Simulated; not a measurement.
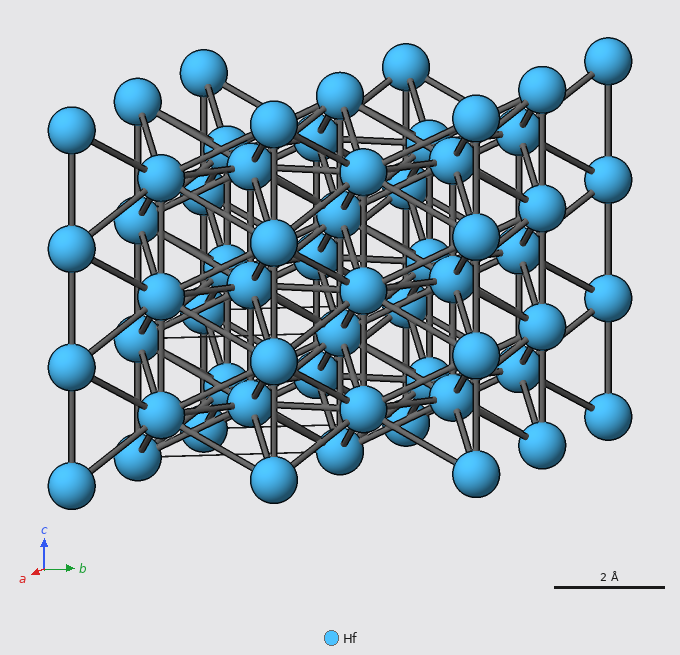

The structure (ball-and-stick view of the cell of the calculation, repeated 2 × 2 × 3, seen slightly off an axis).

## Band-structure calculation of Hf

Hf (P6/mmm, 3 atoms in the cell), computed with DFT, PBE, PAW with the program's default frozen-core files, scalar-relativistic, no spin polarisation.

It belongs to a series of runs on one base structure; here: volume scaled by 0.4, PAW files.

Input
```yaml
crystal:
  lattice:
    - [3.7627414467, 0.0, 0.0]
    - [-1.8813707234, 3.2586296807, 0.0]
    - [0.0, 0.0, 2.1858552261]
  atoms:
    - { symbol: Hf, position: [0.0, 0.0, 0.0] }
    - { symbol: Hf, position: [0.3333333333, 0.6666666667, 0.5] }
    - { symbol: Hf, position: [0.6666666667, 0.3333333333, 0.5] }
kpoints:
  mp_grid: { grid: [8, 8, 11] }
  band_path:
    path:
      - [0.0, 0.0, 0.0]
      - [0.5, 0.0, 0.0]
      - [0.3333333333, 0.3333333333, 0.0]
      - [0.0, 0.0, 0.0]
      - [0.0, 0.0, 0.5]
      - [0.5, 0.0, 0.5]
      - [0.3333333333, 0.3333333333, 0.5]
      - [0.0, 0.0, 0.5]
      - [0.5, 0.0, 0.5]
    npoints: 8
scf:
  occupations: { method: fermi_dirac, width: 0.08 }
hamiltonian:
  xc: pbe
  pseudopotentials: { kind: paw }
output:
  forces: true
  stress: true
  eigenvalues: true
  populations: true
  dos: { projected: true, de: 0.2, e_range: [-14, 8] }
  write_density: true
  write_potential: true
  elf: true
  volumetric_format: npy
```

Run on 1 thread of Arm Neoverse V2, 24 GiB of memory available, shared host.

Command:
```bash
dft run input.yaml --threads 1 --pin off --max-ram 3072MiB --backend cpu --events-out ev --progress --plain --runs-dir out
```

What the program printed
```
Engine: dft, aarch64-unknown-linux-gnu
Pseudopotentials: kind: paw
Pseudopotential: Hf, paw, valence charge 26, recommended cutoff 420 eV (normal), Hf.paw
Functional definition: PBE
  parameter kappa = 0.804
  parameter beta = 0.06672455060314922
  exchange = pbe_x(kappa = kappa, mu = beta*pi^2/3)
  correlation = pbe_c(beta = beta)
Crystal: 3 atoms, lattice volume = 26.802 Å³
Basis set: ecut = 420 eV, 523 PW (Γ), exchange–correlation on 54×54×30 points (8 copies of the dense FFT grid, shifted against one another)
Bands: 47, of which v1, the nominal top of the filled ones, is band 39 counted from 1 (38 counted from 0)
Symmetry: 24 space group operations
Space group: P6/mmm (ITA 191), of the structure as read, at distance tolerance 3.0e-5 Å
k-points: 60 of 704
Non-local potential: Hf, projectors of the file, l = 0: 3, l = 1: 2, l = 2: 2, l = 3: 3
PAW form: soft (Blöchl's): semilocal exchange-correlation on the pseudo side does not see the compensation charge
PAW one-centre angular grid: Hf, 590 points (default); XC on 64 Gauss nodes
Initial density: superposition of atomic densities (neutral atoms: chi_scale 0, normalization atom), corrected by the library's trained network
Initial wavefunctions: pseudopotential atomic-orbital guess
Functional: x = pbe(κ = 0.804, μ = 0.2195149727645171), c = pbe(β = 0.06672455060314922)
SCF iter   1: F=—  HF=-47141.057207 eV  |F-HF|=—  |Δ(HF+E_count)|=         —  Δρ=3.47e-1  dr2=1.71e1  ethr=1.77e-3  ⟨swp⟩=8.2  Hψ=14122  notcnv=0  defer=24
preconditioner: auto → none  [metal: Δε(μ)=0.037 eV  Ē_g=22.138 eV  σ=0.080 eV  W_gap=0.12  n_scr=8 (ndim 8)  ℏωp=63.3 eV  f_vac=0.000  D(μ)=1.13/eV (n_scr^D=6)  sad-step TF]
SCF iter   2: F=—  HF=-47136.762354 eV  |F-HF|=—  |Δ(HF+E_count)|=    4.29e0  Δρ=1.43e-1  dr2=2.82e0  ethr=1.77e-3  ⟨swp⟩=4.5  Hψ=9482  notcnv=0  defer=113
SCF iter   3: F=—  HF=-47134.010219 eV  |F-HF|=—  |Δ(HF+E_count)|=    2.75e0  Δρ=6.63e-2  dr2=6.15e-1  ethr=1.77e-3  ⟨swp⟩=2.9  Hψ=6652  notcnv=0  defer=115
SCF iter   4: F=—  HF=-47133.666439 eV  |F-HF|=—  |Δ(HF+E_count)|=   3.44e-1  Δρ=6.13e-3  dr2=8.18e-3  ethr=7.88e-4  ⟨swp⟩=3.5  Hψ=7114  notcnv=0  defer=117
SCF iter   5: F=—  HF=-47133.684702 eV  |F-HF|=—  |Δ(HF+E_count)|=   1.83e-2  Δρ=2.63e-3  dr2=1.12e-3  ethr=1.05e-5  ⟨swp⟩=3.6  Hψ=7502  notcnv=0  defer=117
SCF iter   6: F=—  HF=-47133.683483 eV  |F-HF|=—  |Δ(HF+E_count)|=   1.22e-3  Δρ=9.36e-4  dr2=1.66e-4  ethr=1.43e-6  ⟨swp⟩=3.9  Hψ=6675  notcnv=0  defer=117
SCF iter   7: F=—  HF=-47133.683296 eV  |F-HF|=—  |Δ(HF+E_count)|=   1.87e-4  Δρ=2.26e-4  dr2=5.93e-6  ethr=2.13e-7  ⟨swp⟩=3.7  Hψ=6154  notcnv=0  defer=117
SCF iter   8: F=—  HF=-47133.683261 eV  |F-HF|=—  |Δ(HF+E_count)|=   3.53e-5  Δρ=7.02e-5  dr2=1.13e-6  ethr=7.61e-9  ⟨swp⟩=4.8  Hψ=8745  notcnv=0  defer=117
SCF iter   9: F=-47133.683260 eV  HF=-47133.683260 eV  |F-HF|=1.03e-7  |Δ(HF+E_count)|=   7.58e-7  Δρ=1.51e-5  dr2=4.98e-8  ethr=1.00e-12  ⟨swp⟩=7.1  Hψ=59011  notcnv=0
SCF 1 converged in 9 iterations: F = -47133.683260 eV  dr2 = 4.98e-8
  Residual-converged pass: ⟨swp⟩=3.8  Hψ=4406  notcnv=0  max |occ|·‖R‖ = 7.8e-9 eV (tolerance 1.0e-8 eV)  dr2=4.98e-8  dr2_onsite=6.18e-8  max |Δocc| = 2.1e-13
  greatest PAW one-centre occupation: 0.997 electrons in one spin orbital (limit 2), on the Hf atom at site 0 (counted from 0), in its partial waves of l = 0
```

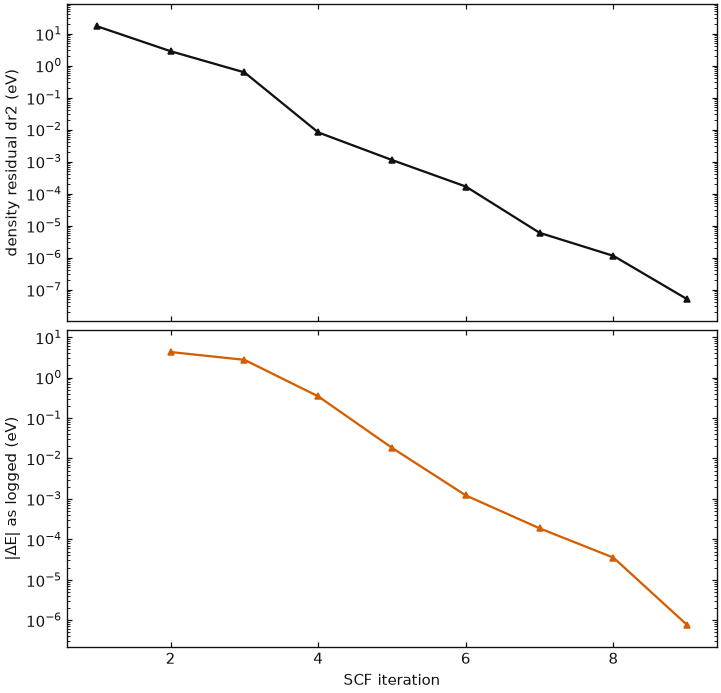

Convergence of the self-consistent field: density residual dr2 and size of the energy change against the SCF iteration. The residual falls at every step.

```
NSCF: frozen V_eff on 65 k-points
SCF converged after 9 iterations
Free energy (F): -47133.683260 eV
Harris-Foulkes:  -47133.683260 eV  (|F-HF|=1.03e-7)
Internal energy: -47133.655473 eV  (E = F + TS)
E sigma→0 (E₀):  -47133.669367 eV
Entropy (-TS):   -0.027787 eV (-9.262 meV/atom)
Fermi energy:    50.814640 eV
--- Per-component energies (eV) ---
  E_band       = 2509.095554
  E_kinetic    = 1460.474054
  E_local      = -7078.511683  (includes V_loc(G=0)·N_el)
  E_nonlocal   = -3709.888301
  E_hartree    = 4274.048850
  E_xc         = -956.639290
  E_vxc        = -873.894705  (∫ρ·V_xc dr)
  E_paw        = -20831.604493  (= ΣΔE_a)
  E_vpaw       = 4162.798645  (= ΣTr[D̂ρ^β])
  E_aug_tail   = -0.000005  (compensation charges beyond the density's cutoff)
  E_ewald      = -20291.534605
  E_smearing   = -0.027787  (= −TS)
  E_closure    = 0.000000  (closes the sum)
  Σ components = -47133.683260   (vs F -47133.683260, Δ=0.00e0)
--- Forces (eV/Å), atoms counted from 1 ---
  atom   1  Hf     0.00000000     0.00000000     0.00000000
  atom   2  Hf     0.00000000    -0.00000000    -0.00000000
  atom   3  Hf    -0.00000000     0.00000000     0.00000000
  max |Σ_I F_I| component: 3.70e-17 eV/Å
--- Stress (GPa, compression-positive) ---
      507.634326       0.000000       0.000000
        0.000000     507.634326      -0.000000
       -0.000000      -0.000000     507.765484
  P = ⅓ Tr σ = 507.6780 GPa (5076.780 kbar)
--- Band table (eV; the first three rows and the last of 60) ---
  k-point 0: bands = ["-13.0363", "-10.6266", "-10.5822", "16.1576", "16.1576", "17.3300", "17.3300", "22.1952", "23.7070", "23.7070", "24.4178", "24.5358", "38.7428", "38.8618", "38.8618", "38.8925", "39.0572", "39.0572", "39.4121", "39.4121", "39.4883", "39.4883", "39.5185", "39.5833", "39.5833", "39.6258", "39.7499", "39.8324", "39.8324", "39.8881", "39.9248", "39.9705", "40.1400", "43.0191", "43.9717", "49.6573", "50.3732", "51.6439", "51.6439", "52.5687", "52.5687", "53.0851", "53.0851", "56.5217", "56.5217", "56.6667", "56.6667"]
  k-point 1: bands = ["-12.9249", "-10.5608", "-10.4956", "16.2615", "16.2615", "17.4892", "17.4892", "21.3754", "23.6673", "23.6741", "23.6775", "23.6775", "38.7566", "38.8770", "38.8770", "38.9108", "39.0661", "39.0661", "39.3924", "39.3924", "39.4442", "39.4810", "39.4810", "39.5318", "39.6182", "39.6182", "39.7505", "39.7842", "39.8203", "39.8203", "39.9199", "39.9728", "40.0164", "44.3785", "44.6903", "50.2015", "50.2015", "51.0946", "51.5634", "51.7261", "51.7261", "53.2128", "53.2128", "56.4074", "56.4074", "57.3606", "57.3606"]
  k-point 2: bands = ["-12.6119", "-10.3866", "-10.2575", "16.5492", "16.5492", "17.9517", "17.9517", "19.4916", "21.6211", "21.8923", "23.5595", "23.5595", "38.7944", "38.9174", "38.9174", "38.9364", "39.1025", "39.1025", "39.2087", "39.3440", "39.3440", "39.4807", "39.4807", "39.5357", "39.6357", "39.6997", "39.6997", "39.7522", "39.7897", "39.7897", "39.7898", "39.9062", "39.9685", "45.8563", "47.4761", "47.4761", "47.9275", "49.7911", "49.7911", "53.7062", "53.7062", "54.8345", "54.9493", "55.7083", "55.7083", "58.6342", "58.6342"]
  k-point 59: bands = ["-10.5738", "-10.3095", "-9.9085", "14.5652", "15.3581", "15.8760", "18.4859", "19.6410", "20.2855", "21.0844", "21.5037", "23.5429", "38.7582", "38.8500", "38.8862", "39.0575", "39.1547", "39.1704", "39.2378", "39.3299", "39.3490", "39.3811", "39.4005", "39.5005", "39.5729", "39.6136", "39.7403", "39.7650", "39.7806", "39.8101", "39.9313", "39.9759", "39.9847", "41.6246", "46.1475", "46.3746", "47.1239", "47.7525", "48.5340", "50.9762", "51.5203", "52.9660", "53.4840", "55.9738", "60.0173", "64.9919", "65.5086"]
--- Löwdin populations: 3 sites ---
  site symbol       q [e]
     0     Hf     25.9959
     1     Hf     25.9477
     2     Hf     25.9477
  spilling = 0.001394 (of n_electrons = 78.000000)
```

File dos.tsv
```
# E-E_F[eV]	g_bin_mean(E)[states/eV]	N(E)
# format = dft-dos/2
# fermi_ev = 50.814640
# fermi_mp_grid = 8 8 11
# fermi_mp_shift = 0 0 0
# tetrahedron_fermi_ev = 50.817863
# g_bin_mean(E): the states in a bin one row spacing wide, centred on E, divided by that spacing. States that the method places at a single energy (under output.dos.method: tetrahedron, those of a tetrahedron whose four corners have one energy) are counted whole in the row whose bin holds that energy (on the edge of two bins, in the lower row). The sum of g_bin_mean over a run of rows, times the row spacing, is the number of states from half a spacing under the first of them to half a spacing over the last (a plain sum, not the trapezoid rule).
-14.000000	0.000000e0	2.400000e1
-13.800000	0.000000e0	2.400000e1
-13.600000	0.000000e0	2.400000e1
-13.400000	0.000000e0	2.400000e1
-13.200000	0.000000e0	2.400000e1
-13.000000	0.000000e0	2.400000e1
-12.800000	0.000000e0	2.400000e1
-12.600000	0.000000e0	2.400000e1
-12.400000	0.000000e0	2.400000e1
-12.200000	3.255539e-2	2.400000e1
-12.000000	1.994810e1	2.529777e1
-11.800000	2.417385e1	3.105039e1
-11.600000	2.998325e1	3.536769e1
-11.400000	4.292897e1	4.327496e1
-11.200000	3.435396e1	5.136055e1
-11.000000	4.387584e1	5.780623e1
-10.800000	1.454986e1	6.566042e1
-10.600000	1.536219e-1	6.600000e1
-10.400000	0.000000e0	6.600000e1
-10.200000	0.000000e0	6.600000e1
-10.000000	0.000000e0	6.600000e1
-9.800000	0.000000e0	6.600000e1
-9.600000	0.000000e0	6.600000e1
-9.400000	0.000000e0	6.600000e1
-9.200000	5.780989e-2	6.600047e1
-9.000000	1.442805e-1	6.602450e1
-8.800000	2.008069e-1	6.605868e1
-8.600000	2.762819e-1	6.610558e1
-8.400000	4.218777e-1	6.617392e1
-8.200000	4.392644e-1	6.626635e1
-8.000000	4.492339e-1	6.635198e1
-7.800000	4.900570e-1	6.644580e1
-7.600000	5.706402e-1	6.654904e1
-7.400000	7.094015e-1	6.667805e1
-7.200000	7.996133e-1	6.683050e1
-7.000000	8.612515e-1	6.699459e1
-6.800000	9.822476e-1	6.717951e1
-6.600000	1.091229e0	6.738682e1
-6.400000	1.206577e0	6.761680e1
-6.200000	1.386908e0	6.787172e1
-6.000000	1.742689e0	6.818902e1
-5.800000	1.769745e0	6.854149e1
-5.600000	2.004631e0	6.890898e1
-5.400000	1.750205e0	6.929568e1
-5.200000	1.764864e0	6.964746e1
-5.000000	1.798904e0	7.000331e1
-4.800000	1.876634e0	7.037020e1
-4.600000	1.825192e0	7.074741e1
-4.400000	1.639353e0	7.109107e1
-4.200000	1.554750e0	7.140977e1
-4.000000	1.437489e0	7.170868e1
-3.800000	1.491428e0	7.200305e1
-3.600000	1.524746e0	7.229726e1
-3.400000	1.694982e0	7.261801e1
-3.200000	1.693129e0	7.296415e1
-3.000000	1.761605e0	7.330449e1
-2.800000	1.972319e0	7.367764e1
-2.600000	1.777224e0	7.406295e1
-2.400000	1.571677e0	7.439287e1
-2.200000	1.386566e0	7.469301e1
-2.000000	1.263257e0	7.495193e1
-1.800000	1.397767e0	7.521527e1
-1.600000	1.301578e0	7.548705e1
-1.400000	1.347977e0	7.575052e1
-1.200000	1.468923e0	7.603053e1
-1.000000	1.482661e0	7.632910e1
-0.800000	1.524695e0	7.662801e1
-0.600000	1.651517e0	7.694530e1
-0.400000	1.972896e0	7.729792e1
-0.200000	1.777029e0	7.770615e1
0.000000	1.288334e0	7.799590e1
0.200000	1.298544e0	7.824735e1
0.400000	1.363682e0	7.852023e1
0.600000	1.588231e0	7.880204e1
0.800000	1.572825e0	7.913449e1
1.000000	1.324480e0	7.942361e1
1.200000	1.232696e0	7.966532e1
1.400000	1.554499e0	7.995268e1
1.600000	1.336649e0	8.024702e1
1.800000	1.067892e0	8.048630e1
2.000000	1.000819e0	8.068816e1
2.200000	1.105494e0	8.090332e1
2.400000	1.025027e0	8.111385e1
2.600000	1.156505e0	8.132120e1
2.800000	1.561670e0	8.158896e1
3.000000	1.702339e0	8.193305e1
3.200000	1.440744e0	8.224895e1
3.400000	1.483117e0	8.253190e1
3.600000	1.681222e0	8.284378e1
3.800000	1.747840e0	8.319597e1
4.000000	1.758652e0	8.354350e1
4.200000	1.885226e0	8.390529e1
4.400000	2.156713e0	8.430481e1
4.600000	2.087067e0	8.474792e1
4.800000	1.682028e0	8.512717e1
5.000000	1.555837e0	8.544360e1
5.200000	1.487441e0	8.574578e1
5.400000	1.394573e0	8.603347e1
5.600000	1.331450e0	8.630333e1
5.800000	1.179509e0	8.656076e1
6.000000	1.110433e0	8.678254e1
6.200000	1.033641e0	8.700114e1
6.400000	1.032686e0	8.720500e1
6.600000	9.979050e-1	8.741050e1
6.800000	9.130853e-1	8.760255e1
7.000000	8.178699e-1	8.777269e1
7.200000	8.530237e-1	8.793877e1
7.400000	8.127078e-1	8.810644e1
7.600000	8.377683e-1	8.826910e1
7.800000	1.105863e0	8.845670e1
8.000000	1.354029e0	8.870719e1
```

File populations.tsv
```
# site	symbol	l	j	q
# orbitals = lowdin
# n_electrons = 78.000000
# spilling = 0.001394
0	Hf	0_5S	-	1.826442
0	Hf	0_6S	-	0.401437
0	Hf	1_5P	-	5.711205
0	Hf	2_5D	-	4.135108
0	Hf	3_4F	-	13.921733
1	Hf	0_5S	-	1.800067
1	Hf	0_6S	-	0.399272
1	Hf	1_5P	-	5.684147
1	Hf	2_5D	-	4.148776
1	Hf	3_4F	-	13.915398
2	Hf	0_5S	-	1.800067
2	Hf	0_6S	-	0.399272
2	Hf	1_5P	-	5.684147
2	Hf	2_5D	-	4.148776
2	Hf	3_4F	-	13.915398
```

File rho_z.tsv
```
# z_ang	rho[e/angstrom^3]
# format = dft-planar-average/11
# lattice	3.762741447	0.000000000	0.000000000
# lattice	-1.881370723	3.258629681	0.000000000
# lattice	0.000000000	0.000000000	2.185855226
# sites	3
# site	72	0.000000000	0.000000000	0.000000000
# site	72	-0.000000000	2.172419787	1.092927613
# site	72	1.881370723	1.086209894	1.092927613
0.000000	2.623957e0
0.145724	2.480771e0
0.291447	2.179638e0
0.437171	2.022138e0
0.582895	2.284458e0
0.728618	3.014702e0
0.874342	3.941663e0
1.020066	4.591703e0
1.165789	4.591703e0
1.311513	3.941663e0
1.457237	3.014702e0
1.602960	2.284458e0
1.748684	2.022138e0
1.894408	2.179638e0
2.040132	2.480771e0
```

File v_z.tsv
```
# z_ang	v_es[eV]	v_tot[eV]
# format = dft-planar-average/11
# xc	pbe
# density_cutoff_ev	1680
# datasets	Hf=:simpson_from_first_knot:soft
# lattice	3.762741447	0.000000000	0.000000000
# lattice	-1.881370723	3.258629681	0.000000000
# lattice	0.000000000	0.000000000	2.185855226
# sites	3
# site	72	0.000000000	0.000000000	0.000000000
# site	72	-0.000000000	2.172419787	1.092927613
# site	72	1.881370723	1.086209894	1.092927613
0.000000	3.581849e1	1.966571e1
0.145724	3.523959e1	1.919126e1
0.291447	3.357156e1	1.755229e1
0.437171	3.140469e1	1.519792e1
0.582895	2.965342e1	1.296233e1
0.728618	2.883794e1	1.132617e1
0.874342	2.875769e1	1.037400e1
1.020066	2.886147e1	9.874236e0
1.165789	2.886147e1	9.874236e0
1.311513	2.875769e1	1.037400e1
1.457237	2.883794e1	1.132617e1
1.602960	2.965342e1	1.296233e1
1.748684	3.140469e1	1.519792e1
1.894408	3.357156e1	1.755229e1
2.040132	3.523959e1	1.919126e1
```

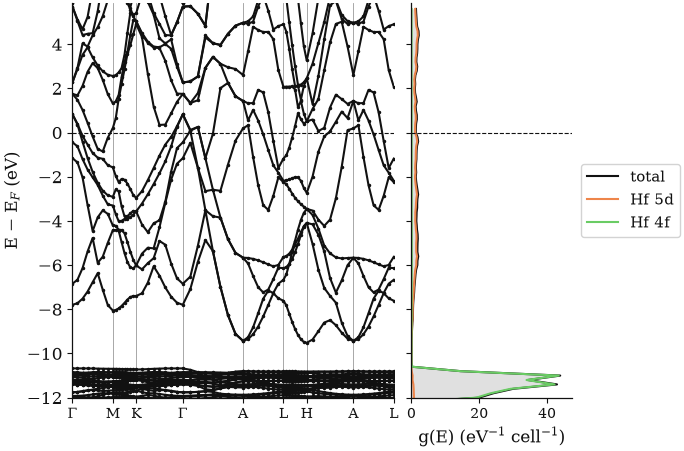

Band structure along Γ–M–K–Γ–A–L–H–A–L and density of states (projected on Löwdin-orthogonalised atomic shells), with energies from the Fermi level. Bands cross the Fermi level: a metal at this level of theory.

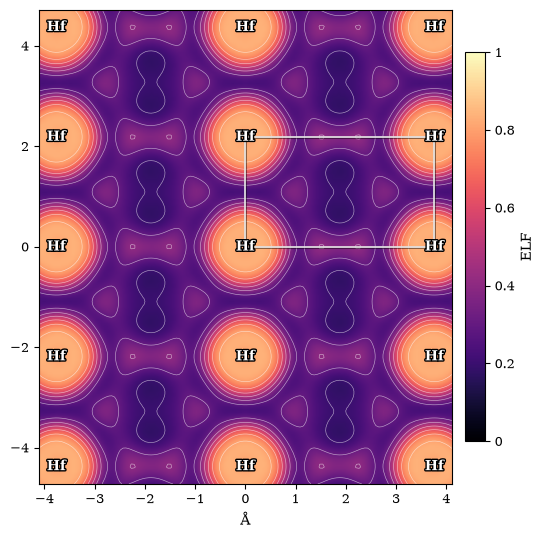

Electron localisation function on the (100) plane of the conventional cell. The section cuts through Hf sites. Hf–Hf (2.19 Å): the ELF is about 0.25 at the midpoint (no shared electron pair). The strong features right at Hf lie inside the PAW spheres (semicore, d or f shells) and say nothing about bonding. In a PAW calculation such maps are meaningful between the atoms, not at the nuclei.

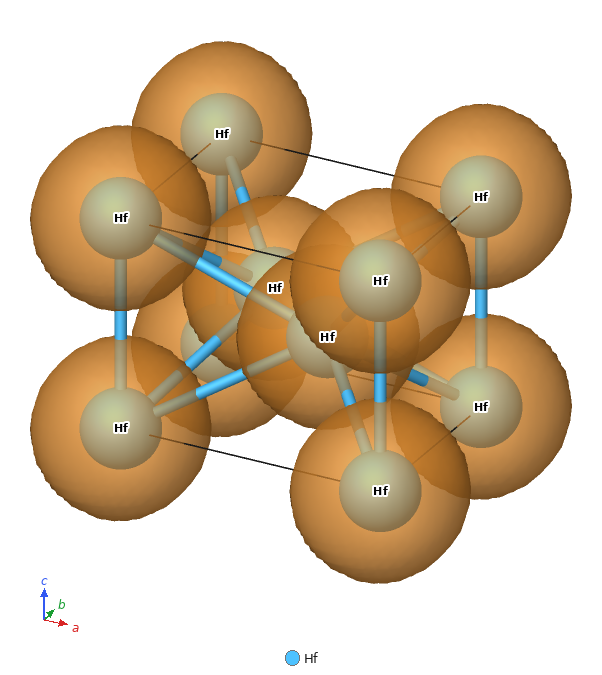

Isosurface of the valence pseudo-density at 1.5 e/Å³ (orange), seen slightly off an axis. Sticks mark near contacts. The outline is the cell set on symmetry axes. At this value the density breaks into separate islands; it holds about 80 % of the electrons treated as valence (semicore included). It is pinched off along the Hf–Hf (2.17 Å) and Hf–Hf (2.43 Å) contacts. On the grid the lowest density along these lines, outside the cores, is 1 e/Å³ (Hf–Hf, 2.17 Å) and 0.65 e/Å³ (Hf–Hf, 2.43 Å).

Key numbers

- outcome: converged
- space group (tolerance 0.01 Å): P6/mmm (191)
- electrons treated: 78
- free energy: −47133.6833 eV
- Fermi energy: 50.815 eV
- pressure: 507.68 GPa
- electronic character: metal
- largest force (length of the vector): under 0.001 eV/Å
- wall time: 12 s
- peak memory: 0.34 GiB

Spin–orbit coupling is left out, which matters for Hf. The cell is under a pressure of 508 GPa at this level, so it is not at its volume of zero pressure.
